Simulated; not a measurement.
**Single-point calculation of Ni (part 2 of 2)**

The same run, continued: Ni (slab, 5 atoms in the cell); DFT, PBEsol, all-electron LAPW, scalar-relativistic, spin-polarised; 17×17×1 k-mesh, Fermi–Dirac smearing of 0.1 eV, collinear spins.

Geometry of the input (Å; fractional positions):
```
2.4497  0.0000  0.0000
0.0000  2.4497  0.0000
0.0000  0.0000  22.9287
Ni 0.0000  0.0000  0.3489
Ni 0.5000  0.5000  0.4245
Ni 0.0000  0.0000  0.5000
Ni 0.5000  0.5000  0.5755
Ni 0.0000  0.0000  0.6511
```

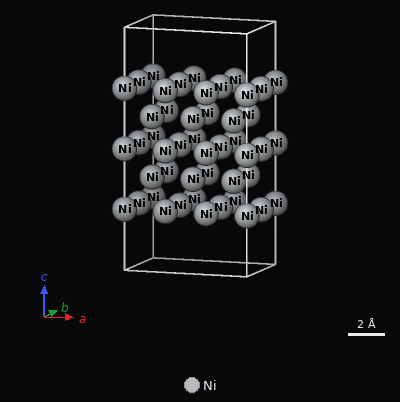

**Figure 1.** The structure (spheres-only view of the 3 × 2 repeat of the cell, with the vacuum cut short, seen slightly off an axis).

```
SCF converged after 19 iterations
Magnetization: 3.3134 μB (46.6567 up, 43.3433 down)
Absolute magnetization: 3.7191 μB (∫|ρ↑−ρ↓|)
Spin contamination: 0.0411 ħ² per cell (⟨S²⟩ above its minimum at these occupations)
Per-site moments (μB) at R_I (Å): [(0.7433913824400626, 1.2248299946953836), (0.6495677307715173, 1.2248299946953836), (0.6540578235598122, 1.2248299946953836), (0.6495628281691026, 1.2248299946953836), (0.7433809371607758, 1.2248299946953836)]
Free energy (F): -206738.736008 eV
Harris-Foulkes:  -206738.736008 eV  (|F-HF|=9.52e-8)
Internal energy: -206738.451781 eV  (E = F + TS)
E sigma→0 (E₀):  -206738.593895 eV
Entropy (-TS):   -0.284227 eV (-56.845 meV/atom)
Fermi energy:    4.169851 eV
Dipole field:    D = -0.000000 V/Å  (p = -0.000000 e·Å, saw-weighted, corrected)
Work function:   Φ+ = 5.0542 eV   Φ− = 5.0542 eV
Levels:          The Fermi level and band energies are counted from a zero that moves with the ramp; work functions are not
--- Per-component energies (eV) ---
  E_band       = -2666.686518
  E_kinetic    = 210020.928161
  E_xc         = -8474.781159
  E_efield     = 0.000000  (sawtooth field / dipole correction)
  E_electrostatic = -408284.598783  (all electrons and nuclei)
  E_smearing   = -0.284227  (= −TS)
  E_closure    = 0.000000  (closes the sum)
  E_atoms      = -206701.727222  (free atoms, spherical and without spin; not in F)
  Σ components = -206738.736008   (vs F -206738.736008, Δ=0.00e0)
  Basis errors (estimates in eV, not in F): energy 2.9e-4 per atom: plane waves 2.6e-4 (1.4e-4 summed), levels above the bands 8.3e-44, relativity 1.3e-8, radial functions 2.9e-5, core shells 6.6e-10; eigenvalues (radial functions only) 7.3e-7; not estimated: angular momenta, meshes, grids; target (lapw.basis_error) 1.0e-3; muffin-tin radii Ni 1.225 Å
--- Forces (eV/Å), atoms counted from 1 ---
  atom   1  Ni    -0.00000000     0.00000000     0.34719709
  atom   2  Ni    -0.00000000     0.00000000    -0.39685034
  atom   3  Ni     0.00000000     0.00000000     0.00000265
  atom   4  Ni     0.00000000     0.00000000     0.39686946
  atom   5  Ni     0.00000000     0.00000000    -0.34732504
  max |Σ_I F_I| component: 1.06e-4 eV/Å
--- Stress (GPa, compression-positive) ---
       -2.800124       0.000000       0.000000
        0.000000      -2.800124       0.000000
        0.000000       0.000000      -1.198478
  P = ⅓ Tr σ = -2.2662 GPa (-22.662 kbar)
--- Band table (eV; the first three rows and the last of 90) ---
  k-point 0 ↑: bands = ["-99.2615", "-99.2410", "-99.2220", "-98.8939", "-98.8939", "-59.8740", "-59.7911", "-59.7249", "-59.7249", "-59.7011", "-59.6906", "-59.6906", "-59.6562", "-59.6562", "-59.4136", "-59.4136", "-59.4136", "-59.4136", "-59.3061", "-59.3058", "-4.8533", "-3.5786", "-1.8851", "-0.6831", "-0.6643", "-0.1480", "0.2876", "0.8178", "1.3043", "1.5567", "1.7579", "1.7579", "2.2021", "2.2021", "2.2903", "2.5555", "2.7880", "2.8199", "2.8199", "2.8830", "2.9317", "3.1170", "3.3739", "3.3812", "3.3812", "3.5639", "3.6351", "3.6772", "3.6772", "4.5840", "5.9107", "9.0175", "9.3737", "10.2088", "11.5937", "12.7978", "14.8830"]
  k-point 1 ↑: bands = ["-99.2607", "-99.2405", "-99.2218", "-98.8934", "-98.8934", "-59.8726", "-59.7928", "-59.7275", "-59.7239", "-59.7095", "-59.6902", "-59.6876", "-59.6609", "-59.6563", "-59.4181", "-59.4181", "-59.4133", "-59.4133", "-59.3057", "-59.3054", "-4.7615", "-3.4925", "-1.8089", "-0.6171", "-0.6096", "-0.1176", "0.3122", "0.8337", "1.3115", "1.5809", "1.7457", "1.7709", "2.0564", "2.1936", "2.4417", "2.4687", "2.5979", "2.7662", "2.7931", "2.9166", "3.1398", "3.1987", "3.2186", "3.2537", "3.4676", "3.5237", "3.5400", "3.6138", "3.6909", "4.8206", "6.1677", "9.1041", "9.4674", "10.2930", "11.6837", "12.8711", "14.9658"]
  k-point 2 ↑: bands = ["-99.2583", "-99.2391", "-99.2214", "-98.8921", "-98.8921", "-59.8685", "-59.7987", "-59.7346", "-59.7264", "-59.7210", "-59.6889", "-59.6861", "-59.6740", "-59.6569", "-59.4309", "-59.4308", "-59.4125", "-59.4124", "-59.3045", "-59.3043", "-4.4895", "-3.2399", "-1.5925", "-0.4551", "-0.4356", "-0.0278", "0.3897", "0.8857", "1.3239", "1.6456", "1.7229", "1.8073", "1.9021", "2.1575", "2.1658", "2.5605", "2.6296", "2.6452", "2.8135", "2.8657", "2.9866", "3.0651", "3.1236", "3.1572", "3.4605", "3.4635", "3.6043", "3.6955", "3.7260", "5.3349", "6.7806", "9.3632", "9.7484", "10.5446", "11.9535", "13.0881", "15.2126"]
  k-point 44 ↓: bands = ["-98.3860", "-98.3860", "-98.3825", "-97.9589", "-97.9589", "-59.0675", "-59.0673", "-59.0157", "-59.0143", "-58.9642", "-58.9588", "-58.9509", "-58.9467", "-58.9373", "-58.6332", "-58.6332", "-58.6331", "-58.6331", "-58.4427", "-58.4427", "-0.2075", "-0.1554", "0.2939", "0.4850", "0.4879", "0.7621", "0.9873", "1.0592", "1.0626", "1.9307", "1.9451", "3.0437", "3.0603", "3.6221", "3.7141", "4.0462", "4.1263", "4.1691", "4.1772", "4.2795", "4.5035", "4.5368", "4.5619", "4.8393", "4.8590", "7.2104", "7.5996", "9.1549", "9.5683", "11.4178", "11.9635", "13.7281", "14.1335", "14.4679", "14.5782", "14.6647", "15.0468"]
--- Löwdin populations: 5 sites ---
  site symbol       q [e]    m [muB]
     0     Ni     27.8003     0.7463
     1     Ni     27.7716     0.6546
     2     Ni     27.7800     0.6577
     3     Ni     27.7716     0.6546
     4     Ni     27.8003     0.7463
  spilling = 0.007687 (of n_electrons = 140.000000)
```

**File populations.tsv**
```
# site	symbol	l	j	q_up	q_dn
# orbitals = lowdin
# n_electrons = 140.000000
# spilling = 0.007687
# projection_atom_Ni: 1s2 2s2 2p6 3s2 3p6 3d8 4s2
0	Ni	0_1S	-	0.999997	0.999997
0	Ni	0_2S	-	0.999830	0.999832
0	Ni	0_3S	-	0.995989	0.996070
0	Ni	0_4S	-	0.486837	0.490928
0	Ni	1_2P	-	2.999997	2.999998
0	Ni	1_3P	-	2.999145	2.999052
0	Ni	2_3D	-	4.791485	4.041094
1	Ni	0_1S	-	0.999995	0.999995
1	Ni	0_2S	-	0.999750	0.999755
1	Ni	0_3S	-	0.993989	0.994126
1	Ni	0_4S	-	0.482580	0.495504
1	Ni	1_2P	-	2.999997	2.999998
1	Ni	1_3P	-	2.999354	2.999309
1	Ni	2_3D	-	4.737450	4.069831
2	Ni	0_1S	-	0.999995	0.999995
2	Ni	0_2S	-	0.999748	0.999752
2	Ni	0_3S	-	0.993940	0.994092
2	Ni	0_4S	-	0.487978	0.501053
2	Ni	1_2P	-	2.999997	2.999998
2	Ni	1_3P	-	2.999301	2.999260
2	Ni	2_3D	-	4.737882	4.066990
3	Ni	0_1S	-	0.999995	0.999995
3	Ni	0_2S	-	0.999750	0.999755
3	Ni	0_3S	-	0.993989	0.994126
3	Ni	0_4S	-	0.482580	0.495503
3	Ni	1_2P	-	2.999997	2.999998
3	Ni	1_3P	-	2.999354	2.999309
3	Ni	2_3D	-	4.737450	4.069836
4	Ni	0_1S	-	0.999997	0.999997
4	Ni	0_2S	-	0.999830	0.999832
4	Ni	0_3S	-	0.995989	0.996070
4	Ni	0_4S	-	0.486837	0.490927
4	Ni	1_2P	-	2.999997	2.999998
4	Ni	1_3P	-	2.999145	2.999052
4	Ni	2_3D	-	4.791486	4.041106
```

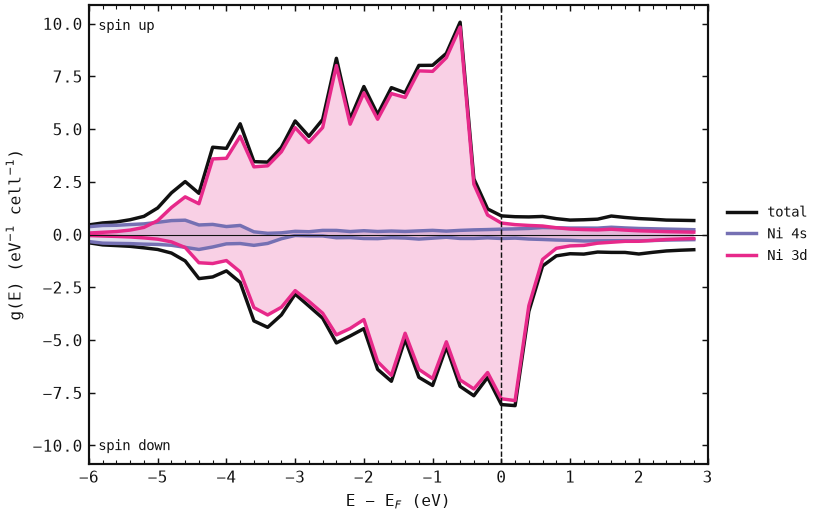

**Figure 2.** Density of states (projected on atomic shells), with energies from the Fermi level. There are states at the Fermi level: a metal at this level of theory.

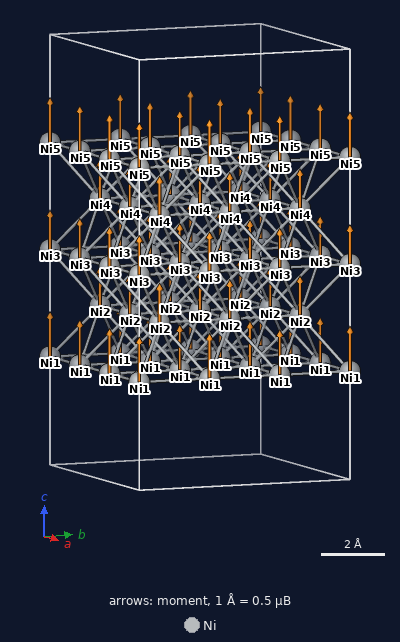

**Figure 3.** Magnetic moments of the sites as orange arrows (ball-and-stick view of the 3 × 3 repeat of the cell, with the vacuum cut short, seen slightly off an axis; atoms are numbered from 1 in the order of the input); small moments hardly show. The run is collinear, so the axis drawn is arbitrary. Site moments: Ni1, Ni5 (0.74 μB); Ni2, Ni3, Ni4 (0.65 μB). They are counted near the atoms and needn't add up to the moment of the cell.

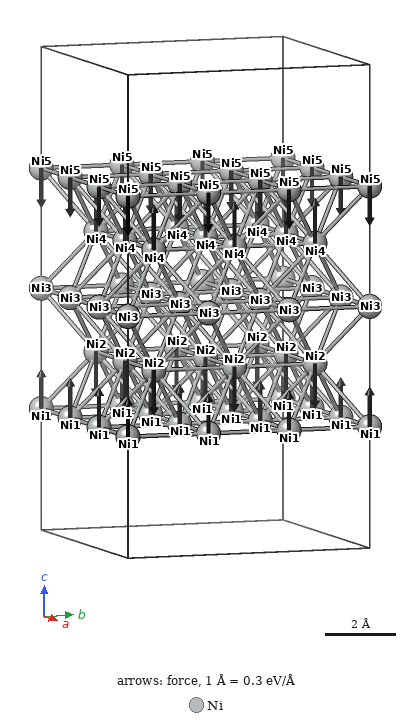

**Figure 4.** Forces on the atoms as black arrows (ball-and-stick view of the 3 × 3 repeat of the cell, with the vacuum cut short, seen slightly off an axis; atoms are numbered from 1 in the order of the input). The largest act on Ni2, Ni4 (0.40 eV/Å); Ni1, Ni5 (0.35 eV/Å). The geometry is not a stationary point of this energy.

**Summary**

```csv
quantity,value
outcome,converged
electrons in bands,90
free energy,−206738.7360 eV
Fermi energy,4.170 eV
net moment of the cell,3.31 μB
integrated absolute moment,3.72 μB
electronic character,metal
largest force (length of the vector),0.397 eV/Å
wall time,5.5 min (CPU time 16 min)
peak memory,1.4 GiB
```

Hardware used: 3 threads of Arm Neoverse V2. The host was shared, and the program was a development build.
